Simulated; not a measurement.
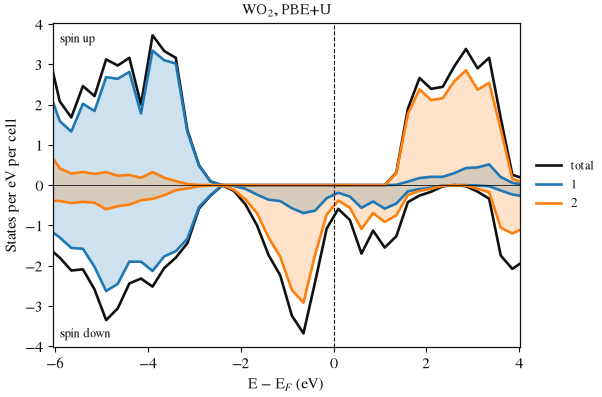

Density of states. Energies are counted from the Fermi level. The partial curves are projected on Löwdin-orthogonalised atomic shells. Spin-down states are drawn negative.

Structure: WO2, space group P4_2/mnm, 6 atoms in the cell.

DFT with PBE, PAW plane waves, Ueff = 2.7 eV on W d, spin-polarised, 5×5×7 k mesh, 420 eV cutoff, Fermi-Dirac smearing of 0.1 eV.

**The numbered curves are projections. Which is which? The candidates: O 2p, W 5d.**

1 is O 2p; 2 is W 5d.

**Metal or insulator, and how many states lie at the Fermi level?**

It is a half-metal: only one spin has states at the Fermi level. The density of states at the Fermi level isn't well fixed here: it changes fast, and within 0.3 eV it runs from 0.59 to 1.9 per eV and cell.

The structure was built from a prototype or by substitution, so it need not be a known phase. Some starting moments didn't survive the run. The cell is at −8 GPa in this functional. Spin-orbit coupling is left out, which matters for W.

The run behind this (6 atoms in its input) took 2.1 min (wall time) on one thread (processor not recorded). The program was a development build.
